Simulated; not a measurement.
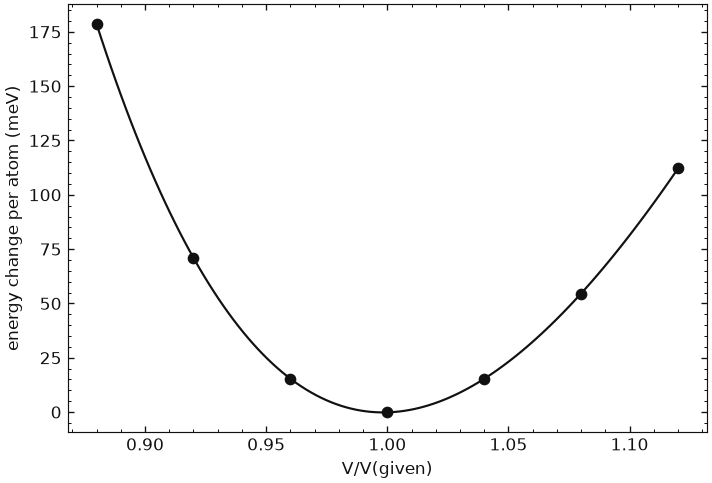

The figure shows the energy change per atom against V/V(given).

Computed with an electronic-structure code: plane-wave DFT, scalar-relativistic PAW made under PBE with cores redone for the functional, no dispersion; the given relaxed cell is scaled uniformly, energy at zero smearing counts from the unscaled cell, pressure at the given Fermi-Dirac smearing is positive in compression. Level: RPBE, no spin polarisation.

**For which of these solids was it computed?**
A. Pt, Pm-3m (No. 221), 18.5 Å³/atom
B. Tl, Fm-3m (No. 225), 33.5 Å³/atom
C. Si, Fm-3m (No. 225), 14.6 Å³/atom

A, Pt: energy change per atom from 0 meV to 179 meV, V0 18.43 Å³/atom, B0 168 GPa. The others give: Si, energy change per atom from 0.00 meV to 71.03 meV, V0 14.64 Å³/atom, B0 83.5 GPa; Tl, energy change per atom from 0.00 meV to 37.85 meV, V0 33.41 Å³/atom, B0 20.2 GPa.

Timing: 21 timed runs behind this (RPBE equation of state) needed 0.55 to 1.3 s of wall time each (median 0.9 s), on 2 threads (processor not recorded). The program was a development build.
